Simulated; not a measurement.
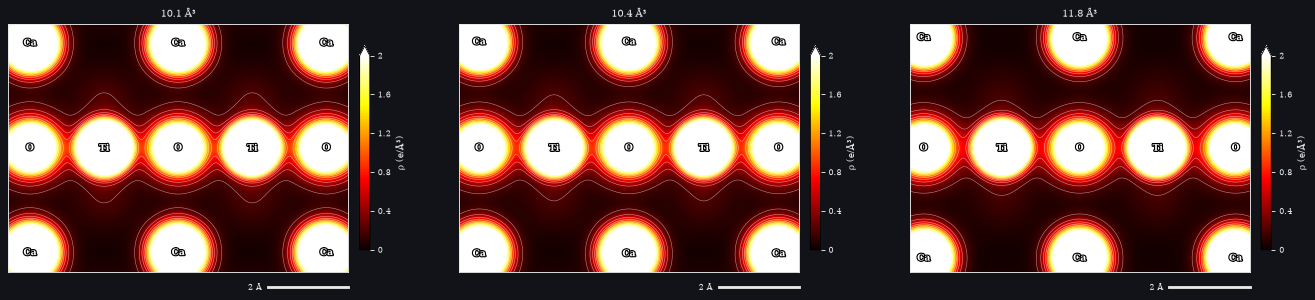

CaTiO₃. The valence charge density (pseudo) of cells scaled evenly to different volumes (given per atom above each panel), on the (11̄0) plane of each (indices in the axes of the cell below), at one length scale and on one colour scale.

Started from the cubic perovskite prototype, which need not be the ambient phase; computed without spin polarisation.

Theory: DFT, HSE06, plane waves, PAW.

In a PAW calculation such maps are meaningful between the atoms, not at the nuclei.

The largest cell:

```
CELL_PARAMETERS angstrom
3.89054 0.00000 0.00000
0.00000 3.89054 0.00000
0.00000 0.00000 3.89054
ATOMIC_POSITIONS crystal
Ca 0.00000 0.00000 0.00000
Ti 0.50000 0.50000 0.50000
O 0.50000 0.50000 0.00000
O 0.50000 0.00000 0.50000
O 0.00000 0.50000 0.50000
```

| volume (Å³/atom) | Ti–O contact in the plane (Å) | ρ at its midpoint (e/Å³) | pressure (GPa) | gap on the mesh (eV) | 
| --- | --- | --- | --- | --- |
| 10.11 | 1.849 | 0.910 | 29.3 | 3.65 | 
| 10.43 | 1.868 | 0.866 | 20.0 | 3.59 | 
| 10.76 | 1.887 | ? | ? | ? | 
| 11.78 | 1.945 | 0.726 | −6.8 | 3.32 | 

> Estimate the missing row, and compare with the calculation.

Over the known rows ln ρ falls by 2.33 per Å of Ti–O distance (a least-squares line), which gives 0.831 e/Å³ at 1.887 Å; the calculation gives 0.824 e/Å³. For the pressure, a straight line in volume between the neighbouring rows gives 13.4 GPa; the calculation gives 11.9, lower because pressure rises ever faster on compression. For the gap on the mesh, a straight line in volume between the neighbouring rows gives 3.52 eV; the calculation gives 3.53.

Timing: 4 timed runs behind this (HSE06 single point; inputs of 5 atoms) took 19 to 27 s of wall time each, on one NVIDIA H100 GPU, with 2 threads of AMD EPYC 7R13 (Zen 3). The hosts were shared with other jobs. The program was a development build.
